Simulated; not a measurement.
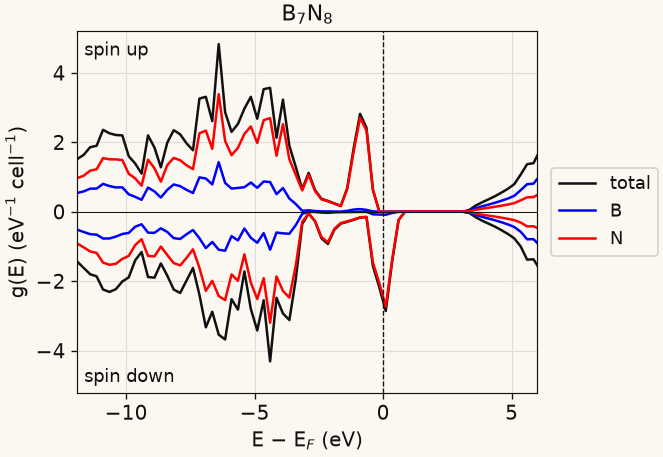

Source: calculation with the program.

Density of states. Energies are counted from the Fermi level. The partial curves are projected on Löwdin-orthogonalised atomic shells. Spin-down states are drawn negative.

This input was run:

```
crystal:
  lattice:
    - [0.0, 3.64150555, 3.64150555]
    - [3.64150555, 0.0, 3.64150555]
    - [3.64150555, 3.64150555, 0.0]
  atoms:
    - { symbol: B, position: [0.0, 0.0, 0.5] }
    - { symbol: B, position: [0.0, 0.5, 0.0] }
    - { symbol: B, position: [0.0, 0.5, 0.5] }
    - { symbol: B, position: [0.5, 0.0, 0.0] }
    - { symbol: B, position: [0.5, 0.0, 0.5] }
    - { symbol: B, position: [0.5, 0.5, 0.0] }
    - { symbol: B, position: [0.5, 0.5, 0.5] }
    - { symbol: "N", position: [0.125, 0.125, 0.125], spin: 0.25 }
    - { symbol: "N", position: [0.125, 0.125, 0.625], spin: 0.25 }
    - { symbol: "N", position: [0.125, 0.625, 0.125], spin: 0.25 }
    - { symbol: "N", position: [0.125, 0.625, 0.625] }
    - { symbol: "N", position: [0.625, 0.125, 0.125], spin: 0.25 }
    - { symbol: "N", position: [0.625, 0.125, 0.625] }
    - { symbol: "N", position: [0.625, 0.625, 0.125] }
    - { symbol: "N", position: [0.625, 0.625, 0.625] }
kpoints:
  mp_grid: { grid: [6, 6, 6], shift: [0, 0, 0] }
magnetization:
  spin_polarized: true
scf:
  occupations: { method: gaussian, width: 0.0143 }
  lower_state_search: "off"
  max_iter: 200
hamiltonian:
  pseudopotentials: { kind: paw }
  xc: r2scan
basis:
  ecutwfc: 500
  fft_grid_basis: typed
total_charge: -2
output:
  forces: true
  stress: true
  eigenvalues: true
  bader: true
  populations: true
  elf: true
  write_potential: true
  volumetric_format: npy
  dos:
    e_range: [-12, 8]
    de: 0.05
    projected: { site_lists: { B: [B], "N": ["N"] } }
checkpoint:
  read: saved_state
```

Metal or insulator, and how many states lie at the Fermi level?

Answer. It is a half-metal: only one spin has states at the Fermi level. The density of states at the Fermi level is about 2.5 per eV and cell (mean within 0.25 eV), or 0.17 per atom.

What do the unequal spin channels mean for the moment?

Answer. The two spin channels differ: the cell has a net moment of 1.0 μB, with spin up in the majority.

What carries the states at the Fermi level?

Answer. By projected weight, the states within 0.3 eV of the Fermi level are N almost alone.

How spin-polarised are the states at the Fermi level?

Answer. At the Fermi level spin up gives about 0.0005 and spin down about 2.5 states per eV, a polarisation (up − down)/(up + down) of about −1.0.

The atoms aren't at rest in this cell (largest force 2.6 eV/Å), so the relaxed material can differ. The cell carries a charge of -2 e on a uniform background.

Run time: the run behind this (15 atoms in its input) took 96 s on 2 threads (processor not recorded). The program was a development build.
